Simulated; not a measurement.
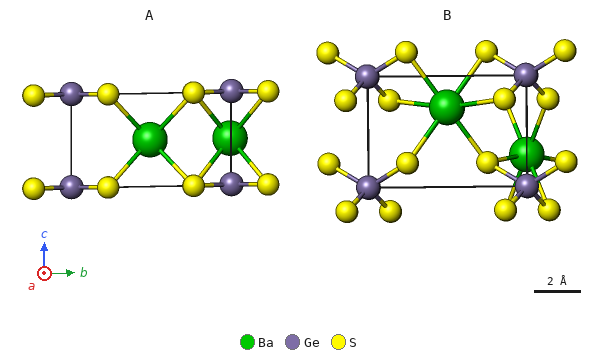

Two geometries of solid Ba$_{2}$GeS$_{4}$ (built on the K2PdCl4-123 type type), drawn at one scale. One is the start of a relaxation, the other its converged end. A ball-and-stick model of the cell of the calculation, seen along the a axis.

These are results of DFT, PBEsol, plane waves, PAW, not measurements. (plane-wave cutoff 420 eV; k-point mesh 4 × 4 × 4; occupations fermi dirac; smearing width 0.05 eV; no spin polarisation; cell and atoms relaxed; force threshold 0.01 eV/Å; at most 120 steps)

Q: Which one is relaxed?

A: Structure B is the relaxed one. Case: shaken. The largest moves relative to the cell, 1.25 Å, are those of S atoms. Largest moves by element: S 1.25 Å, Ba 1.06 Å, Ge 0.06 Å. The volume changes by +16.7 %, with a 7.070 → 6.974 Å (−1.4 %), b 7.029 → 6.974 Å (−0.8 %), c 4.093 → 4.878 Å (+19.2 %), α 88.9° → 90.0°, β 90.3° → 90.0°, γ 89.6° → 90.0°. Some distances before and after: Ba–S 3.172 → 5.482 Å, Ba–S 3.221 → 5.481 Å, Ba–S 3.248 → 5.482 Å, Ba–S 3.292 → 5.481 Å. Near contacts open, among them: Ba–S (3.17 → 5.48 Å), Ba–S (3.22 → 5.48 Å), Ba–S (3.25 → 5.48 Å), Ba–S (3.29 → 5.48 Å). Among the angles between lasting bonds that change: S–Ba–S 101.3° → 167.5°, S–Ba–S 101.6° → 167.5°, S–Ge–S 178.0° → 123.9°. The space group (tolerance 0.01 Å) goes from P1 (No. 1) to P-4 (No. 81). The energy falls by 129 meV per atom in 21 accepted moves (25 points after the start). Largest force component: 0.5 eV/Å at the start, 0.0031 eV/Å at the end. Pressure: −0.23 GPa at the start and −0.02 GPa at the end. The line search rejected the trial steps at points 7, 17 of the run, counted from 0. The SCF was repeated twice at an unchanged geometry on a basis and grid sized afresh for the cell, which shifted the energy by 2.7 meV per atom at most.

Cost: the PBEsol relaxation behind this (7 atoms in its input) took 3.2 min of wall time on 4 threads of Arm Neoverse V1, with a peak memory of 0.66 GiB. The command was `dft run input.yaml --threads 4 --pin off --max-ram 4608MiB --backend cpu --events-out ev --progress --plain --runs-dir out`. The host was shared with other jobs. The program was a development build.
